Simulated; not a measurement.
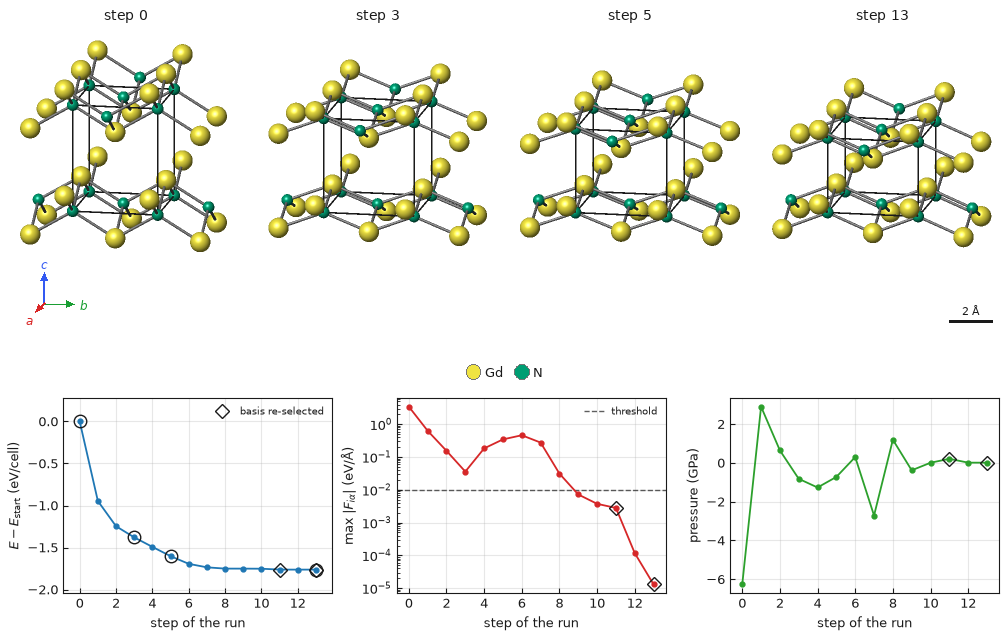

Frames of a relaxation of a crystal of GdN (built on the PbO type), marked on the history of the run. Style: ball-and-stick. Shown: the cell of the calculation, slightly off an axis.

These are results of DFT PBE, scalar-relativistic, plane waves, PAW, not measurements.

The input:
```yaml
crystal:
  lattice:
    - [4.0327182031, 0.0, 0.0]
    - [0.0, 4.0327182031, 0.0]
    - [0.0, 0.0, 5.0815606143]
  atoms:
    - { symbol: Gd, position: [0.5, 0.0, 0.2368], spin: 7.0 }
    - { symbol: Gd, position: [0.0, 0.5, 0.7632], spin: 7.0 }
    - { symbol: "N", position: [0.0, 0.0, 0.0] }
    - { symbol: "N", position: [0.5, 0.5, 0.0] }
basis:
  ecutwfc: 420
  ecutrho_ratio: 4
kpoints:
  mp_grid: { grid: [8, 8, 8] }
hamiltonian:
  xc: pbe
scf:
  occupations: { method: gaussian, width: 0.05 }
output:
  forces: true
  stress: true
  eigenvalues: true
  populations: true
magnetization:
  spin_polarized: true
relax:
  f_tol: 0.01
  max_steps: 60
  cell: { stress_tol: 0.04 }
```

Launched with:
```bash
dft run input.yaml --threads 2 --pin off --max-ram 2662MiB --backend cpu --events-out ev --progress --plain --runs-dir out
```

### Describe the path.

The largest moves relative to the cell, 0.042 Å, are those of Gd1 and Gd2. Gd1 goes along +c. N stays in place. The volume changes by −20.3 %, with a = b 4.033 → 4.298 Å (+6.6 %), c 5.082 → 3.565 Å (−29.8 %). Among the contacts that change: Gd1–Gd1 5.082 → 3.565 Å, Gd1–Gd2 3.910 → 3.528 Å, Gd1–Gd2 (another image) 3.731 → 3.518 Å, Gd1–N3 2.348 → 2.324 Å. Among the angles between lasting bonds that change: N3–Gd1–N3 118.3° → 135.2°, Gd1–N3–Gd1 118.3° → 135.2°, Gd1–N3–Gd2 105.2° → 98.4°. The space group stays P4/nmm (No. 129). After 11 accepted moves (13 points after the start) the energy has fallen by 1.763 eV per cell of the calculation. The largest force component goes from 3.4 to under 0.0001 eV/Å. The pressure goes from −6.27 to 0.01 GPa. The SCF was repeated twice at an unchanged geometry on a basis and grid sized afresh for the cell, which shifted the energy by 10.3 meV per cell of the calculation at most. The run may lie on a higher electronic state than the lowest, so the end point isn't shown to be the ground-state structure. Energy changes below include the shifts from bases selected anew. From step 0 to 3: Gd atoms move most (0.23 Å), volume +0.3 %, energy −1.379 eV per cell of the calculation. From step 3 to 5: Gd atoms move most (0.07 Å), volume −9.6 %, energy −0.223 eV per cell of the calculation. From step 5 to 13: Gd atoms move most (0.16 Å), volume −12.1 %, energy −0.160 eV per cell of the calculation.

Limits of the set-up: without a dispersion correction the spacing of layers or molecules that only dispersion holds together is unreliable.

The PBE cell relaxation behind this (4 atoms in its input) took 4.8 min of wall time on 2 threads of Arm Neoverse V2, with a peak memory of 0.6 GiB. The host was shared, and the program was a development build.
